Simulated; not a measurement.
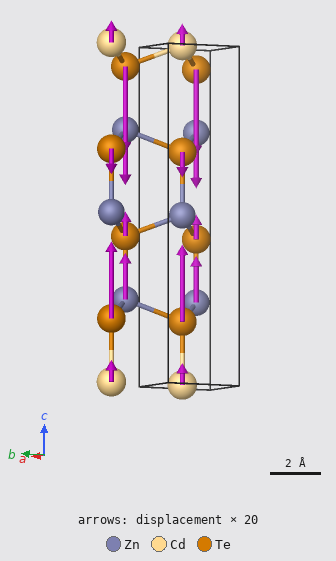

This is a relaxation of a crystal of Zn3CdTe4 (a generated structure, set up in P3m1) (coarse preliminary run). The starting structure is drawn; purple arrows show the displacements (the part carried along by the change of the cell is left out), 20 times their true length.

Style: ball-and-stick. Shown: the cell of the calculation, repeated 1 × 2 × 1 with one cell outlined, from a free direction.

All numbers below come from DFT PBE, scalar-relativistic, plane waves, PAW.

Input file:
```yaml
crystal:
  lattice:
    - [4.1632903, 0.0, 0.0]
    - [-2.08164515, 3.60551516, 0.0]
    - [0.0, 0.0, 13.73964788]
  atoms:
    - { symbol: Zn, position: [0.33333333, 0.66666667, 0.50051752] }
    - { symbol: Zn, position: [0.66666667, 0.33333333, 0.25051752] }
    - { symbol: Zn, position: [0.66666667, 0.33333333, 0.75051752] }
    - { symbol: Cd, position: [0.33333333, 0.66666667, 0.00051752] }
    - { symbol: Te, position: [0.33333333, 0.66666667, 0.18698248] }
    - { symbol: Te, position: [0.33333333, 0.66666667, 0.68698248] }
    - { symbol: Te, position: [0.66666667, 0.33333333, 0.43698248] }
    - { symbol: Te, position: [0.66666667, 0.33333333, 0.93698248] }
basis:
  ecutwfc: 420
kpoints:
  mp_grid: { grid: [6, 6, 2] }
hamiltonian:
  xc: pbe
scf:
  occupations: { method: gaussian, width: 0.1 }
  lower_state_search: "off"
output:
  forces: true
  stress: true
  eigenvalues: true
relax:
  adjacent_minimum: "off"
  f_tol: 0.04
  max_steps: 70
  cell: { stress_tol: 0.4 }
```

Run as
```bash
dft run input.yaml --threads 1 --pin off --max-ram 2560MiB --backend cpu --events-out ev --progress --plain --runs-dir out
```

### Atoms of which element are displaced furthest, and by how much?

Tellurium: up to 0.17 Å, against 0.11 Å for zinc.

### Describe the change and its energy.

The atom that moves furthest relative to the cell is Te8 (0.17 Å along −c). By element the largest moves are Te 0.17 Å, Zn 0.11 Å, Cd 0.04 Å. The volume changes by +20.6 %, with a = b 4.163 → 4.431 Å (+6.4 %), c 13.740 → 14.632 Å (+6.5 %). Some distances before and after: Cd4–Te5 2.562 → 2.840 Å, Cd4–Te8 2.557 → 2.804 Å, Zn1–Te7 2.557 → 2.703 Å, Zn1–Te6 2.562 → 2.683 Å. Bond angles that change, for instance: Cd4–Te8–Cd4 109.0° → 104.4°, Te8–Cd4–Te8 109.0° → 104.4°, Zn3–Te8–Cd4 110.0° → 114.2°. The space group stays P3m1 (No. 156). After 3 accepted moves (4 points after the start) the energy has fallen by 205 meV per atom. The largest force component goes from 1.8 to 0.036 eV/Å. The pressure goes from 12.68 to 0.06 GPa. At 1 point the geometry stayed and the basis and grid were re-selected for the new cell (energy shift of 1.6 meV per atom at most each time).

Run time: the PBE cell relaxation behind this (8 atoms in its input) needed 78 s (wall time) on one thread of Intel Xeon 6975P-C (Granite Rapids), with a peak memory of 0.62 GiB. The host was shared with other jobs. The program was a development build.
